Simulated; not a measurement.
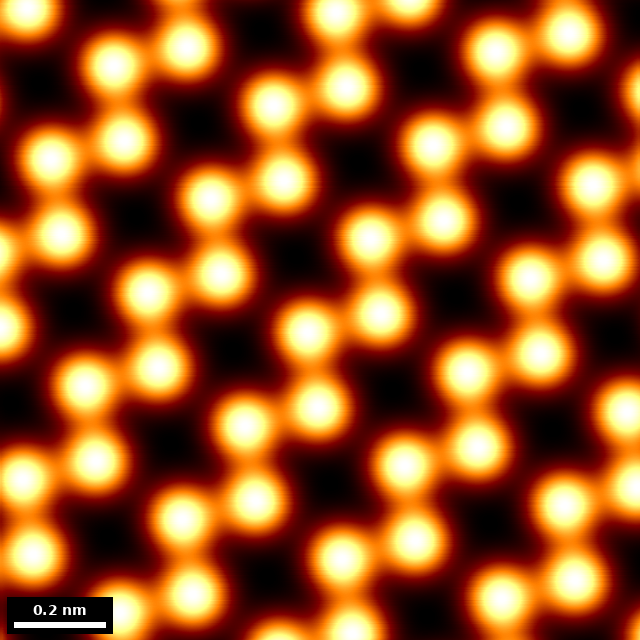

Dark-field STEM-like image of Ca. The image is simulated as a sum over atoms of Z^1.7, blurred by a 1.20 Å probe (no channelling). A slight drift was added.

Give the net of the columns and its spacings.

Answer. The pattern repeats on a centred rectangular net of 2.5 × 6.8 Å.

What is the plane group of the image?

Answer. c2mm: perpendicular mirror lines on a centred net, with further twofold points between them.

How many columns does the smallest repeating cell hold, and how many levels of brightness?

Answer. 2 columns in the primitive cell of 8.3 Å², all of one brightness.

The crystal is Ca (P6_3/mmc, No. 194) seen along [201]. Structure used: coordinates from a relaxation at fixed volume with DFT r2SCAN, scalar-relativistic, plane waves, PAW; the starting structure was generated, so it need not be a known form of this composition.

The r2SCAN fixed-volume relaxation behind this (2 atoms in its input) needed 33 s of wall time on 2 threads (processor not recorded). The program was a development build.
